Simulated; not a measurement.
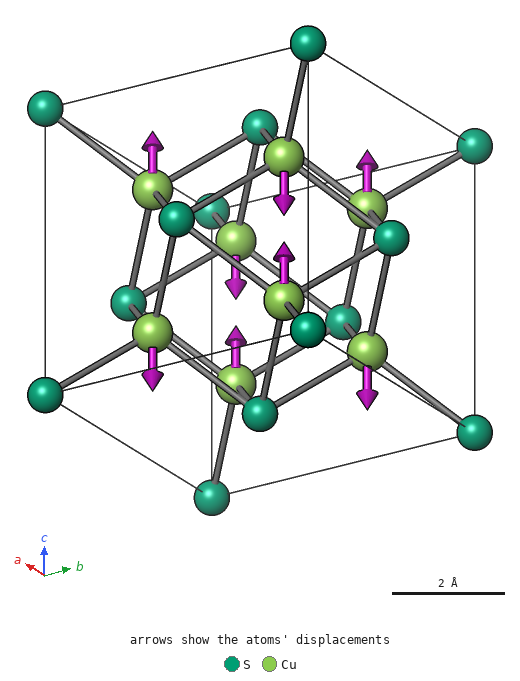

Normal modes of solid Cu₂S (a generated structure) at a fixed volume, space group Fm-3m (No. 225), at the zone centre. The optical levels lie at 15 (×3), 106 (×3) cm⁻¹. One mode is drawn. Displacements are drawn as purple arrows; their common scale and sign are arbitrary. The picture is a ball-and-stick view of the conventional cell (4 times the calculation's cell), seen from a free direction. Lengths and directions refer to the drawn axes.

Theory: DFT PBE, scalar-relativistic, plane waves, PAW. Settings: plane-wave cutoff 420 eV; k-point mesh 14 × 14 × 14; occupations fermi dirac; smearing width 0.15 eV; no spin polarisation.

The frequencies depend somewhat on the k-mesh and the smearing.

Question: To which level does it belong?

Answer: The level at 106 cm⁻¹. This is the T₂g mode (triply degenerate; one member of the set is drawn), the highest optical level, Raman-active by symmetry. The S atoms stay at rest; atoms of one kind move against one another, with no net shift of their sublattice.

The PBE phonon run behind this took 4.5 min of wall time on one thread of Arm Neoverse N1, with a peak memory of 0.93 GiB. The command was `dft run input.yaml --threads 1 --pin off --max-ram 1228MiB --backend cpu --events-out ev --progress --plain --runs-dir out`. The host was shared, so the time is rough. The program was a development build.
